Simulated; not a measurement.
Cd (Fm-3m, No. 225): the geometry given to an electronic-structure calculation, possibly off equilibrium; the starting structure was generated, so it need not be a known form of this composition.

```yaml
crystal:
  lattice:
    - [4.50802, 0.00000, 0.00000]
    - [0.00000, 4.50802, 0.00000]
    - [0.00000, 0.00000, 4.50802]
  atoms:
    - { symbol: Cd, position: [0.00000, 0.00000, 0.00000] }
    - { symbol: Cd, position: [0.00000, 0.50000, 0.50000] }
    - { symbol: Cd, position: [0.50000, 0.00000, 0.50000] }
    - { symbol: Cd, position: [0.50000, 0.50000, 0.00000] }
```

**What will a dark-field STEM-like image along [001] show? Simulation: incoherent imaging, intensity Z^1.6 per atom, probe width 1.30 Å, thin sample. The probe carries 25 % of its weight in a tail 2.5 times as wide. Shot noise was added.**

The columns repeat on a square net with a repeat of 2.25 Å (plane group p4mm). All columns are alike (Cd). The shortest distance between visible columns is 2.25 Å in projection. Along the beam the structure repeats every 4.51 Å (by the cell; the image doesn't show it).

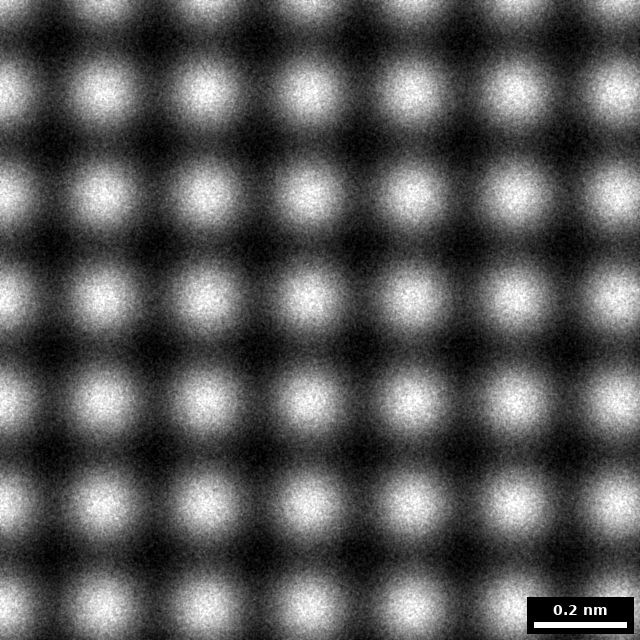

The simulated image.

Run time: the PBE single point behind this needed 6 s of wall time on 2 threads (processor not recorded). The program was a development build.
